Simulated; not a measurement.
**Cr: single-point calculation**

System: Cr (Pm-3m, 1 atom in the cell).
Method: DFT, PBEsol, PAW with the program's default frozen-core files, scalar-relativistic, spin-polarised.

Its volume is 0.68 times that of the source entry. It belongs to a series of runs on one base structure; here: volume scaled by 0.68, PAW files, ecut 600. Figures and captions count atoms from 1; the log counts them from 0 in places.

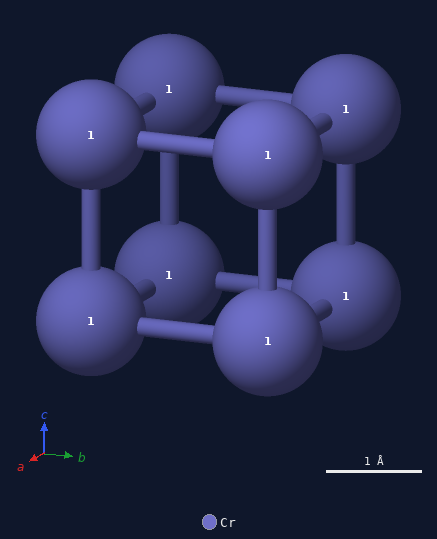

Fig. 1: The structure (ball-and-stick view of the cell of the calculation, seen slightly off an axis; atoms are numbered from 1 in the order of the input). An atom can appear more than once, as a periodic image.

**Key numbers**

```csv
quantity,value
outcome,converged
space group (tolerance 0.01 Å),Pm-3m (221)
electrons treated,14
free energy,−3346.6055 eV
Fermi energy,27.728 eV
net moment of the cell,0.00 μB
integrated absolute moment,0.00 μB
pressure,172.03 GPa
largest force (length of the vector),under 0.001 eV/Å
hardware,"1 thread of Arm Neoverse V1, 112 GiB of memory available, shared host"
wall time,7.5 s
peak memory,0.32 GiB
```

**Remarks**

The program warns: starting moments were lost or changed. The cell is under a pressure of 172 GPa at this level, so it is not at its volume of zero pressure.

**Input file**
```yaml
crystal:
  lattice:
    - [2.0308713604, 0.0, 0.0]
    - [0.0, 2.0308713604, 0.0]
    - [0.0, 0.0, 2.0308713604]
  atoms:
    - { symbol: Cr, position: [0.0, 0.0, 0.0], spin: 2.0 }
magnetization:
  spin_polarized: true
kpoints:
  mp_grid: { grid: [16, 16, 16] }
scf:
  occupations: { method: fermi_dirac, width: 0.1 }
hamiltonian:
  xc: pbesol
  pseudopotentials: { kind: paw }
output:
  forces: true
  stress: true
  eigenvalues: true
  write_density: true
  write_potential: true
  elf: true
  volumetric_format: npy
basis:
  ecutwfc: 600
```

Launched with:
```bash
dft run input.yaml --threads 1 --pin off --max-ram 3072MiB --backend cpu --events-out ev --progress --plain --runs-dir out
```

**What the program printed**
```
Engine: dft, aarch64-unknown-linux-gnu
Pseudopotentials: kind: paw
Pseudopotential: Cr, paw, valence charge 14, recommended cutoff 420 eV (normal), Cr.paw
Functional definition: PBEsol
  exchange = pbesol_x
  correlation = pbesol_c
Crystal: 1 atoms, lattice volume = 8.376 Å³
Basis set: ecut = 600 eV, 257 PW (Γ), exchange–correlation on 36×36×36 points (8 copies of the dense FFT grid, shifted against one another)
Bands: 12, of which v1, the nominal top of the filled ones, is band 7 counted from 1 (6 counted from 0)
Symmetry: 48 space group operations
Space group: Pm-3m (ITA 221), of the structure as read, at distance tolerance 2.0e-5 Å
Magnetic group: BNS 221.92 (UNI 1594), of the structure as read, at distance tolerance 2.0e-5 Å
k-points: 165 of 4096
Non-local potential: Cr, projectors of the file, l = 0: 3, l = 1: 2, l = 2: 3, l = 3: 1
PAW form: soft (Blöchl's): semilocal exchange-correlation on the pseudo side does not see the compensation charge
PAW frozen core: Cr, regenerated for the run's functional, and the local potential with it (the file was generated under x = pbe(κ = 0.804, μ = 0.2195149727645171), c = pbe(β = 0.06672455060314922))
PAW one-centre angular grid: Cr, 590 points (default); XC on 64 Gauss nodes
Initial density: superposition of atomic densities (chi_scale 0.1, normalization cell)
Starting moments: Σ|m| = 2 μB on 1 of 1 site
Initial wavefunctions: pseudopotential atomic-orbital guess
Functional: x = pbesol(κ = 0.804, μ = 0.12345679012345678), c = pbesol(β = 0.046)
SCF iter   1: F=—  HF=-3347.685046 eV  |F-HF|=—  |Δ(HF+E_count)|=         —  Δρ=2.75e-1 (↑2.75e-1 ↓1.21e-1)  dr2=3.00e0  dr2_m=2.51e0  M=0.190 μB ∫|m|=0.190 μB  β_m=0.30  ethr=3.10e-3  ⟨swp⟩=4.8  Hψ=19342  notcnv=0
Mixer restart at iter 1: flushing history
preconditioner: auto → none  [metal: Δε(μ)=0.016 eV  Ē_g=13.028 eV  σ=0.100 eV  W_gap=0.04  n_scr=0 (ndim 8)  ℏωp=31.4 eV  f_vac=0.000  D(μ)=0.86/eV (n_scr^D=6)]
SCF iter   2: F=—  HF=-3345.791602 eV  |F-HF|=—  |Δ(HF+E_count)|=    1.89e0  Δρ=1.36e-1 (↑1.36e-1 ↓1.13e-1)  dr2=1.49e-1  dr2_m=1.13e0  M=0.224 μB ∫|m|=0.224 μB  β_m=0.42  ethr=3.10e-3  ⟨swp⟩=2.6  Hψ=10264  notcnv=0  defer=67
SCF iter   3: F=—  HF=-3346.307289 eV  |F-HF|=—  |Δ(HF+E_count)|=   5.16e-1  Δρ=6.07e-2 (↑5.74e-2 ↓6.07e-2)  dr2=6.35e-3  dr2_m=2.61e-1  M=0.146 μB ∫|m|=0.146 μB  β_m=0.60  ethr=1.07e-3  ⟨swp⟩=2.1  Hψ=6456  notcnv=0  defer=60
SCF iter   4: F=—  HF=-3346.607008 eV  |F-HF|=—  |Δ(HF+E_count)|=   3.00e-1  Δρ=8.30e-3 (↑5.89e-3 ↓8.30e-3)  dr2=3.52e-3  dr2_m=2.69e-3  M=0.017 μB ∫|m|=0.018 μB  β_m=0.79  ethr=4.54e-5  ⟨swp⟩=2.0  Hψ=7620  notcnv=0  defer=60
SCF iter   5: F=—  HF=-3346.604975 eV  |F-HF|=—  |Δ(HF+E_count)|=   2.03e-3  Δρ=3.05e-3 (↑1.46e-3 ↓3.05e-3)  dr2=3.48e-4  dr2_m=3.35e-4  M=-0.005 μB ∫|m|=0.005 μB  β_m=0.80  ethr=2.52e-5  ⟨swp⟩=2.0  Hψ=4823  notcnv=0  defer=60
SCF iter   6: F=—  HF=-3346.605486 eV  |F-HF|=—  |Δ(HF+E_count)|=   5.11e-4  Δρ=3.12e-4 (↑2.74e-4 ↓3.12e-4)  dr2=1.91e-5  dr2_m=5.73e-7  M=-0.000 μB ∫|m|=0.000 μB  β_m=0.90  ethr=2.48e-6  ⟨swp⟩=2.0  Hψ=5034  notcnv=0  defer=60
SCF iter   7: F=—  HF=-3346.605469 eV  |F-HF|=—  |Δ(HF+E_count)|=   1.68e-5  Δρ=4.86e-5 (↑4.18e-5 ↓4.86e-5)  dr2=5.04e-7  dr2_m=1.11e-8  M=-0.000 μB ∫|m|=0.000 μB  β_m=0.93  ethr=1.36e-7  ⟨swp⟩=2.1  Hψ=4895  notcnv=0  defer=60
SCF iter   8: F=—  HF=-3346.605469 eV  |F-HF|=—  |Δ(HF+E_count)|=   2.14e-7  Δρ=9.39e-6 (↑9.39e-6 ↓2.79e-6)  dr2=9.72e-9  dr2_m=9.72e-10  M=0.000 μB ∫|m|=0.000 μB  β_m=0.97  ethr=3.60e-9  ⟨swp⟩=2.3  Hψ=5294  notcnv=0  defer=60
SCF iter   9: F=—  HF=-3346.605469 eV  |F-HF|=—  |Δ(HF+E_count)|=   2.60e-9  Δρ=6.67e-7 (↑3.26e-7 ↓6.67e-7)  dr2=2.02e-11  dr2_m=1.34e-11  M=-0.000 μB ∫|m|=0.000 μB  β_m=0.95  ethr=6.94e-11  ⟨swp⟩=2.3  Hψ=5427  notcnv=0  defer=60
SCF iter  10: F=-3346.605469 eV  HF=-3346.605469 eV  |F-HF|=9.09e-13  |Δ(HF+E_count)|=  7.73e-12  Δρ=7.83e-8 (↑5.36e-8 ↓7.83e-8)  dr2=9.33e-13  dr2_m=2.27e-14  M=0.000 μB ∫|m|=0.000 μB  ethr=1.00e-12  ⟨swp⟩=4.5  Hψ=15748  notcnv=0
SCF 1 converged in 10 iterations: F = -3346.605469 eV  dr2 = 9.33e-13
  greatest PAW one-centre occupation: 1.000 electrons in one spin orbital (limit 2), on the Cr atom at site 0 (counted from 0), in its partial waves of l = 0
```

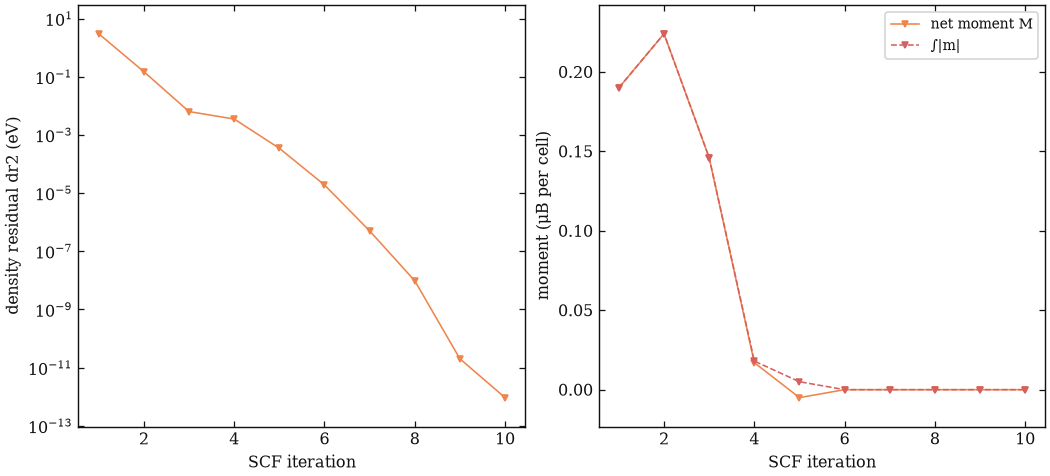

Fig. 2: Convergence of the self-consistent field: density residual dr2 and magnetic moment against the SCF iteration. The residual falls at every step. The net moment goes from 0.2 to 0.0 μB per cell, and ∫|m| falls to zero.

```
WARN: the starting moments were not kept: the SCF closed with an absolute magnetisation of 6.7e-8 μB, where they sum to 2 μB in size (1 site). That is at most 0.1 of that sum. Measured as dr2_m measures the in/out step, that magnetisation stands 2.6e-15 eV from none, at or under the dr2_threshold of 1.0e-7 eV: it is no larger than a step whose dr2_m would equal this threshold. The system may hold no moment; this SCF shows only that its start led to no more than that. To try another start: raise the starting moments (crystal.atoms[].spin, magnetization.per_species, magnetization.initial_magnetization, or on a non-collinear deck that types none of these the spinor_matrix: blocks that start its atoms; where the total moment is fixed, keep their sum and leave initial_magnetization as it is; typed ones take the place of any that the run laid by itself, positive ones on a crystal's lanthanoids without a Hubbard term where scf.initial_density.shell_occupations: [] is typed) or, if the notice of its spin-set hold's release reads "site moments contracting" or "site moments show no strong build", lengthen the hold (scf.mixing.spin_hold: { on: { confirm: 4 } }). Each may lead to a state that holds a moment. A second SCF, from the converged charge density, with the starting moments and any scf.initial_density.shell_occupations laid on it anew, would have followed, and was not run: the deck does not ask for one (magnetization.retry_lost_moments is false, the default). To let it run, set magnetization.retry_lost_moments: true and run the deck again, where that key's refused combinations let it; where memory then withholds it, that run's warning says so.
SCF converged after 10 iterations
Magnetization: 0.0000 μB (7.0000 up, 7.0000 down)
Absolute magnetization: 0.0000 μB (∫|ρ↑−ρ↓|, with the PAW one-centre terms)
Spin contamination: 0.0000 ħ² per cell (⟨S²⟩ above its minimum at these occupations)
Per-site moments (μB) at R_I (Å): [(3.024483764771197e-8, 0.8377344361650001)]
Free energy (F): -3346.605469 eV
Harris-Foulkes:  -3346.605469 eV  (|F-HF|=9.09e-13)
Internal energy: -3346.571195 eV  (E = F + TS)
E sigma→0 (E₀):  -3346.588332 eV
Entropy (-TS):   -0.034274 eV (-34.274 meV/atom)
Fermi energy:    27.727805 eV
--- Per-component energies (eV) ---
  E_band       = -32.586228
  E_kinetic    = 359.859557
  E_local      = -968.828810  (includes V_loc(G=0)·N_el)
  E_nonlocal   = 91.497732
  E_hartree    = 461.107484
  E_xc         = -142.537038
  E_vxc        = -182.884264  (∫ρ·V_xc dr)
  E_paw        = -1176.314002  (= ΣΔE_a)
  E_vpaw       = -254.445373  (= ΣTr[D̂ρ^β])
  E_aug_tail   = 0.000002  (compensation charges beyond the density's cutoff)
  E_ewald      = -1971.516121
  E_core_change = 0.160000  (= ΣΔE_core)
  E_smearing   = -0.034274  (= −TS)
  E_closure    = 0.000000  (closes the sum)
  Σ components = -3346.605469   (vs F -3346.605469, Δ=0.00e0)
--- Forces (eV/Å), atoms counted from 1 ---
  atom   1  Cr    -0.00000000     0.00000000     0.00000000
  max |Σ_I F_I| component: 3.37e-31 eV/Å
--- Stress (GPa, compression-positive) ---
      172.025792       0.000000      -0.000000
       -0.000000     172.025792       0.000000
        0.000000       0.000000     172.025792
  P = ⅓ Tr σ = 172.0258 GPa (1720.258 kbar)
--- Band table (eV; the first three rows and the last of 330) ---
  k-point 0 ↑: bands = ["-44.5264", "-13.9531", "-13.9531", "-13.9531", "19.2012", "22.2306", "22.2306", "31.9584", "31.9584", "31.9584", "53.3178", "53.3178"]
  k-point 1 ↑: bands = ["-44.5013", "-14.0927", "-13.9412", "-13.9412", "19.3807", "22.2768", "22.4228", "31.7898", "31.7898", "31.9712", "52.0166", "53.5909"]
  k-point 2 ↑: bands = ["-44.4296", "-14.4836", "-13.9074", "-13.9074", "19.8749", "22.4101", "22.9959", "31.3267", "31.3267", "32.0080", "49.4928", "54.3706"]
  k-point 164 ↓: bands = ["-42.6211", "-16.1611", "-16.1611", "-16.1611", "22.2354", "22.2354", "22.2354", "34.5026", "34.5026", "38.9667", "49.7924", "49.7924"]
```

**File rho_z.tsv**
```
# z_ang	rho[e/angstrom^3]	rho_spin[e/angstrom^3]
# format = dft-planar-average/11
# lattice	2.030871360	0.000000000	0.000000000
# lattice	0.000000000	2.030871360	0.000000000
# lattice	0.000000000	0.000000000	2.030871360
# sites	1
# site	24	0.000000000	0.000000000	0.000000000
0.000000	3.779328e0	-7.603931e-9
0.112826	3.550045e0	-7.650405e-10
0.225652	2.954419e0	1.277993e-8
0.338479	2.208240e0	1.966731e-8
0.451305	1.522050e0	1.333434e-8
0.564131	1.012686e0	-1.782803e-9
0.676957	6.953678e-1	-1.695967e-8
0.789783	5.291008e-1	-2.715532e-8
0.902609	4.598066e-1	-3.295395e-8
1.015436	4.424689e-1	-3.513093e-8
1.128262	4.598066e-1	-3.295395e-8
1.241088	5.291008e-1	-2.715532e-8
1.353914	6.953678e-1	-1.695967e-8
1.466740	1.012686e0	-1.782803e-9
1.579567	1.522050e0	1.333434e-8
1.692393	2.208240e0	1.966731e-8
1.805219	2.954419e0	1.277993e-8
1.918045	3.550045e0	-7.650405e-10
```

**File v_z.tsv**
```
# z_ang	v_es[eV]	v_tot_up[eV]	v_tot_dn[eV]
# format = dft-planar-average/11
# xc	pbesol
# density_cutoff_ev	2400
# datasets	Cr=:simpson_from_first_knot:soft:shift=-673940
# lattice	2.030871360	0.000000000	0.000000000
# lattice	0.000000000	2.030871360	0.000000000
# lattice	0.000000000	0.000000000	2.030871360
# sites	1
# site	24	0.000000000	0.000000000	0.000000000
0.000000	3.925671e0	-1.437621e1	-1.437622e1
0.112826	4.255765e0	-1.380643e1	-1.380643e1
0.225652	5.294803e0	-1.209709e1	-1.209709e1
0.338479	7.144815e0	-9.262674e0	-9.262674e0
0.451305	9.838119e0	-5.451103e0	-5.451103e0
0.564131	1.321048e1	-9.979147e-1	-9.979147e-1
0.676957	1.685096e1	3.536011e0	3.536011e0
0.789783	2.016199e1	7.466051e0	7.466051e0
0.902609	2.247814e1	1.007747e1	1.007747e1
1.015436	2.330377e1	1.095643e1	1.095643e1
1.128262	2.247814e1	1.007747e1	1.007747e1
1.241088	2.016199e1	7.466051e0	7.466051e0
1.353914	1.685096e1	3.536011e0	3.536011e0
1.466740	1.321048e1	-9.979147e-1	-9.979147e-1
1.579567	9.838119e0	-5.451103e0	-5.451103e0
1.692393	7.144815e0	-9.262674e0	-9.262674e0
1.805219	5.294803e0	-1.209709e1	-1.209709e1
1.918045	4.255765e0	-1.380643e1	-1.380643e1
```

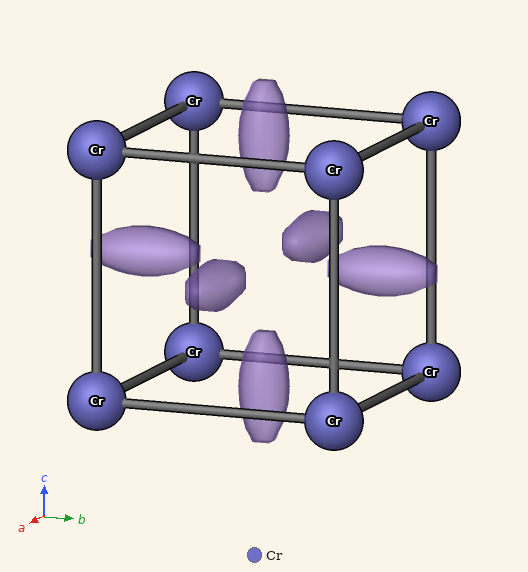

Fig. 3: Isosurface of the electron localisation function at 0.4 (purple), seen slightly off an axis. Only the valence region is drawn (cores and ρ < 0.01 e/Å³ removed). Sticks mark near contacts. The outline is the cell set on symmetry axes. Along the contacts the grid gives the following. Cr–Cr (2.03 Å): the ELF is about 0.20 at the midpoint; no localised pair between them. In a PAW calculation such maps are meaningful between the atoms, not at the nuclei.

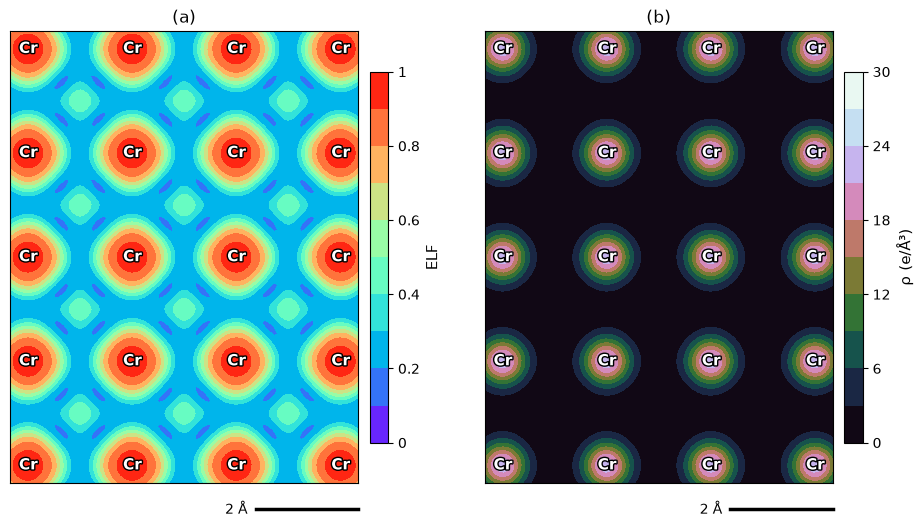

Fig. 4: (a) electron localisation function; (b) valence charge density (pseudo) on the (100) plane of the conventional cell. Atoms in the plane: Cr. Cr–Cr (2.03 Å): the density is about 0.8 e/Å³ at the midpoint; the ELF is about 0.20 at the midpoint (no shared electron pair). Away from the nuclei the density in this plane falls to 0.41 e/Å³ at its lowest. The strong features right at Cr lie inside the PAW spheres (semicore, d or f shells) and say nothing about bonding.
